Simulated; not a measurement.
Consider Bi2Te3.

```
Te Bi
1.0
    14.68501    0.00000    0.40004
     0.00000    4.17167    0.00000
    -0.62656    0.00000    8.57508
Te Bi
12 8
Direct
  0.03192 0.00000 0.30920
  0.53192 0.50000 0.30920
  0.46808 0.50000 0.69080
  0.96808 0.00000 0.69080
  0.26761 0.50000 0.30510
  0.76761 0.00000 0.30510
  0.23239 0.00000 0.69490
  0.73239 0.50000 0.69490
  0.41932 0.00000 0.09957
  0.91932 0.50000 0.09957
  0.08068 0.50000 0.90043
  0.58068 0.00000 0.90043
  0.17438 0.00000 0.08515
  0.67438 0.50000 0.08515
  0.32562 0.50000 0.91485
  0.82562 0.00000 0.91485
  0.11936 0.50000 0.51841
  0.61936 0.00000 0.51841
  0.38064 0.00000 0.48159
  0.88064 0.50000 0.48159
```

Space group C2/m; a generated structure, not necessarily the stable one; computed pressure about 12 GPa in this cell.

Level of theory: DFT LDA, scalar-relativistic, plane waves, PAW.

What will maps of the valence pseudo-density and electron localisation function show?

Bi–Te (2.91 Å): ρ at the midpoint is about 0.36 e/Å³; the ELF peaks at about 0.60 in the valence shell of Te, 1.2 Å from its nucleus, and drops to about 0.35 between the two atoms.
Te–Te (2.99 Å): ρ is about 0.31 e/Å³ halfway; the ELF is about 0.50 at the midpoint.
Bi–Te (3.00 Å): ρ is about 0.31 e/Å³ halfway; the ELF peaks at about 0.60 in the valence shell of Te, 1.2 Å from its nucleus, and drops to about 0.35 between the two atoms.

Does the calculation make it a metal, or give it a gap?

It has no gap at the Fermi level at this level of theory.

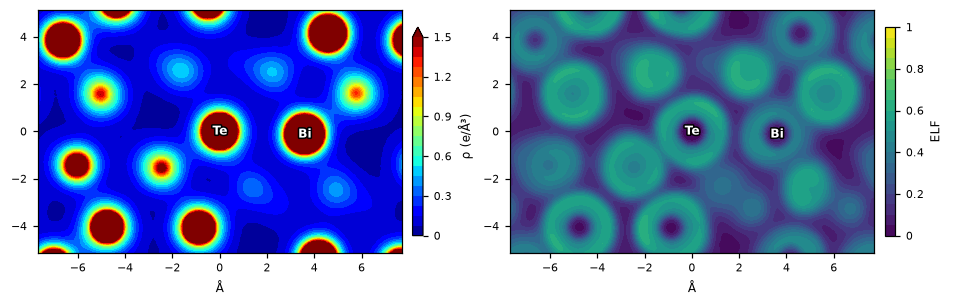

Computed valence pseudo-density and electron localisation function on the (011) plane of the conventional cell, in this order. Atoms just off the plane (Te, 0.3 Å away and Bi, 0.3 Å away) can leave unmarked features too.

In a PAW calculation such maps are meaningful between the atoms, not at the nuclei.

Run time: the LDA cell relaxation behind this (10 atoms in its input) needed 11 min (wall time) on 4 threads of Intel Xeon at 2.7 GHz, with a peak memory of 1.7 GiB. Launch command: `dft run input.yaml --threads 4 --pin off --max-ram 10240MiB --backend cpu --events-out ev --progress --plain --runs-dir out`. The host was shared with other jobs. The program was a development build.
